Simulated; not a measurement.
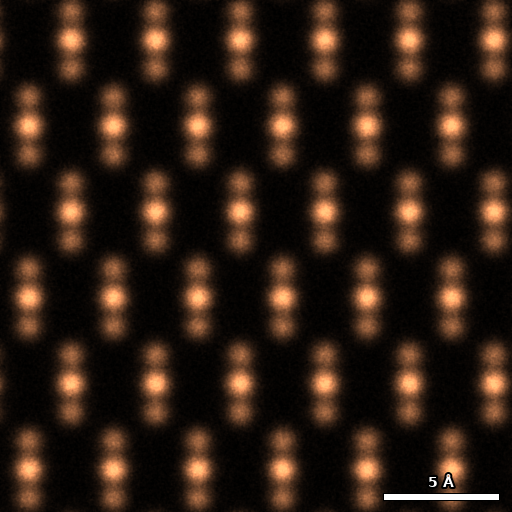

HAADF-like image of a crystal. Simulation: incoherent imaging, intensity Z^1.8 per atom, probe width 0.87 Å, thin sample. The probe carries 15 % of its weight in a tail 2.5 times as wide. Shot noise was added.

Q: Give the net of the columns and its spacings.

A: The pattern repeats on a centred rectangular net of 3.7 × 7.6 Å.

Q: What is the plane group of the image?

A: c2mm: perpendicular mirror lines on a centred net, with further twofold points between them.

Q: How many columns does the smallest repeating cell hold, and how many levels of brightness?

A: 3 columns in the primitive cell of 14.0 Å², with 2 levels of brightness (about 100, 50 % of the brightest, counted from the darkest point).

The crystal is Ba (P6_3/mmc, No. 194) seen along [201]. Structure: coordinates from a relaxation with DFT PBEsol, scalar-relativistic, plane waves, PAW; the starting structure was generated, so it need not be a known form of this composition.

The PBEsol cell relaxation behind this (4 atoms in its input) took 27 s of wall time on one thread (processor not recorded). The program was a development build.
